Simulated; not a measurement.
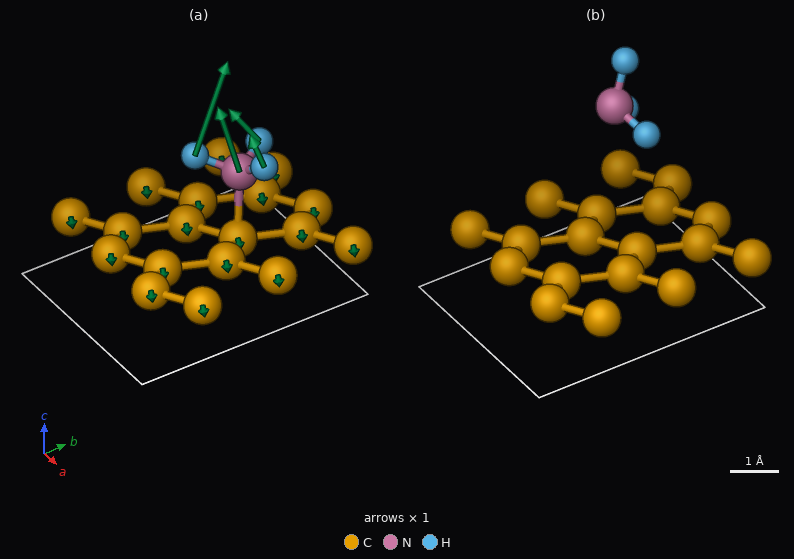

The structure of a slab of composition H$_{3}$C$_{18}$N before (left) and after (right) a relaxation, at one scale. The green arrows give the displacements, at their true length.

The picture is a ball-and-stick view of the cell of the calculation, outlined in the plane, without the vacuum (origin shifted), seen slightly off an axis.

It is NH3 on graphene monolayer, set down by a guess. The run was meant to prepare an end point of a later path (dissociation) calculation, from a guessed geometry; whether the relaxed structure still is that end point isn't judged here.

Theory: DFT PBE-D3(BJ), scalar-relativistic, plane waves, PAW. (plane-wave cutoff 420 eV; k-point mesh 2 × 2 × 1; occupations gaussian; smearing width 0.05 eV; no spin polarisation; atoms relaxed in a fixed cell; force threshold 0.03 eV/Å; at most 60 steps)

Question: What changed between the two?

Answer: The energy falls by 4.520 eV per cell of the calculation in 32 accepted moves (37 points after the start). The largest force component goes from 6.6 to 0.014 eV/Å. The line search rejected the trial steps at points 9, 20, 26, 28 of the run, counted from 0. 1 step only repeated the SCF at the same geometry. The forces were under the threshold at step 29 (counted from 0), but the run went on from there. The atom that moves furthest relative to the structure's centre is an H atom (2.24 Å at 18° to the normal (+c side)). By element the largest moves are H 2.24 Å, N 1.59 Å, C 0.30 Å. The cell stays as it was. Near-neighbour distances that change, for instance: C–N 1.490 → 3.339 Å, C–N 2.036 → 3.807 Å, C–C 1.424 → 1.407 Å, H–N 1.011 → 1.022 Å. Near contacts open: C–N (1.49 → 3.34 Å).

Limits of the set-up: the periodic images lie only 7.4 Å apart, so the values are limited by the cell's size.

Cost: the PBE-D3(BJ) relaxation behind this (22 atoms in its input) took 3.1 min on one thread of Intel Xeon Platinum 8488C (Sapphire Rapids), with a peak memory of 0.71 GiB. Launch command: `dft run input.yaml --threads 1 --pin off --max-ram 3072MiB --backend cpu --events-out ev --progress --plain --runs-dir out`. The host was shared with other jobs. The program was a development build.
